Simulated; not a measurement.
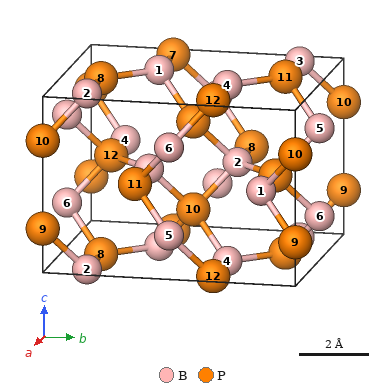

This is the input geometry for a relaxation of a crystal of BP (a generated structure, set up in Ibam) (coarse preliminary run). The picture is a ball-and-stick view of the conventional cell (2 times the calculation's cell), seen slightly off an axis. Lengths and directions refer to the drawn axes.

Computed with DFT PBE, scalar-relativistic, plane waves, PAW.

Input file:
```yaml
crystal:
  lattice:
    - [-3.23618026, 3.76582177, 2.63729889]
    - [3.23618026, -3.76582177, 2.63729889]
    - [3.23618026, 3.76582177, -2.63729889]
  atoms:
    - { symbol: B, position: [0.34490753, 0.39600259, 0.74091012] }
    - { symbol: B, position: [0.15509247, 0.89600259, 0.05109506] }
    - { symbol: B, position: [0.84490753, 0.10399741, 0.94890494] }
    - { symbol: B, position: [0.65509247, 0.60399741, 0.25908988] }
    - { symbol: B, position: [0.75, 0.25, 0.5] }
    - { symbol: B, position: [0.25, 0.75, 0.5] }
    - { symbol: P, position: [0.34490753, 0.10399741, 0.44890494] }
    - { symbol: P, position: [0.15509247, 0.60399741, 0.75908988] }
    - { symbol: P, position: [0.25, 0.25, 0.0] }
    - { symbol: P, position: [0.75, 0.75, 0.0] }
    - { symbol: P, position: [0.84490753, 0.39600259, 0.24091012] }
    - { symbol: P, position: [0.65509247, 0.89600259, 0.55109506] }
basis:
  ecutwfc: 420
kpoints:
  mp_grid: { grid: [4, 4, 4] }
hamiltonian:
  xc: pbe
scf:
  occupations: { method: gaussian, width: 0.1 }
  lower_state_search: "off"
output:
  forces: true
  stress: true
  eigenvalues: true
relax:
  adjacent_minimum: "off"
  f_tol: 0.04
  max_steps: 70
  cell: { stress_tol: 0.4 }
```

Launched with:
```bash
dft run input.yaml --threads 1 --pin off --max-ram 2560MiB --backend cpu --events-out ev --progress --plain --runs-dir out
```

Q: Predict the outcome.

A: The largest moves relative to the cell, 0.036 Å, are those of P7, P8, P11 and P12. P8 goes roughly along [1 −3 0]. Largest moves by element: P 0.036 Å, B 0.023 Å. The drawn cell changes as follows: a 6.472 → 6.819 Å (+5.4 %), b 7.532 → 7.493 Å (−0.5 %), c 5.275 → 5.803 Å (+10.0 %); the volume changes by +15.3 %. Near-neighbour distances that change, for instance: B1–P7 1.890 → 1.988 Å, B1–P10 1.886 → 1.975 Å, B1–P8 1.964 → 2.053 Å, B5–P11 1.886 → 1.971 Å. Among the angles between lasting bonds that change: P7–B5–P11 103.5° → 110.3°, B1–P10–B3 103.5° → 109.5°, P7–B5–P12 91.3° → 85.2°. The space group stays Ibam (No. 72). The energy falls by 188 meV per atom in 5 accepted moves (8 points after the start). The largest force component goes from 0.37 to 0.0072 eV/Å. The pressure goes from 27.90 to 0.01 GPa. The line search rejected the trial step at point 4 of the run, counted from 0. At 2 points the geometry stayed and the basis and grid were re-selected for the new cell (energy shift of 3.4 meV per atom at most each time). The run took 63 s on 1 thread of Arm Neoverse V1 (shared host), peak memory 0.41 GiB.

Step by step:

```csv
step,"E − E(0), meV/atom","largest force component, eV/Å","pressure, GPa","volume, Å³/atom",note
0,0.00,0.3656,27.90,10.713,
1,-132.94,0.2273,14.56,11.366,
2,-182.98,0.1264,2.50,12.120,
3,-184.49,0.0819,0.43,12.293,
4,-184.39,0.1087,-0.07,12.323,rejected
5,-184.58,0.0100,0.08,12.320,
6,-187.99,0.0081,0.40,12.320,"same geometry, new basis"
7,-188.01,0.0072,0.01,12.354,
8,-188.04,0.0072,0.01,12.354,"same geometry, new basis"
```

The structure at the end:

```xyz
12
Lattice="-3.4093 3.7467 2.9015 3.4093 -3.7467 2.9015 3.4093 3.7467 -2.9015" Properties=species:S:1:pos:R:3 pbc="T T T"
B     2.7031    2.6069    0.0000
B     2.7031   -2.6069    2.9015
B     0.7062    6.3536    0.0000
B     0.7062    1.1398    2.9015
B     0.0000    3.7467    1.4508
B     3.4093    0.0000    1.4508
P     0.7156    2.6201    0.0000
P     4.1249    1.1266    0.0000
P     0.0000    0.0000    1.4508
P     0.0000    0.0000    4.3523
P    -0.7156    2.6201    2.9015
P     2.6938    1.1266    2.9015
```

After the run, drawn alike:

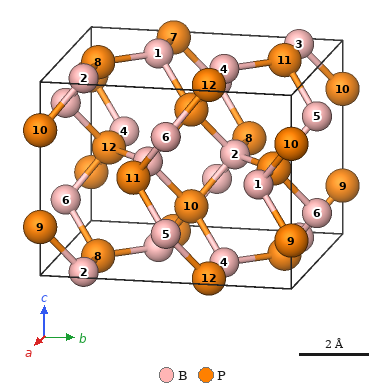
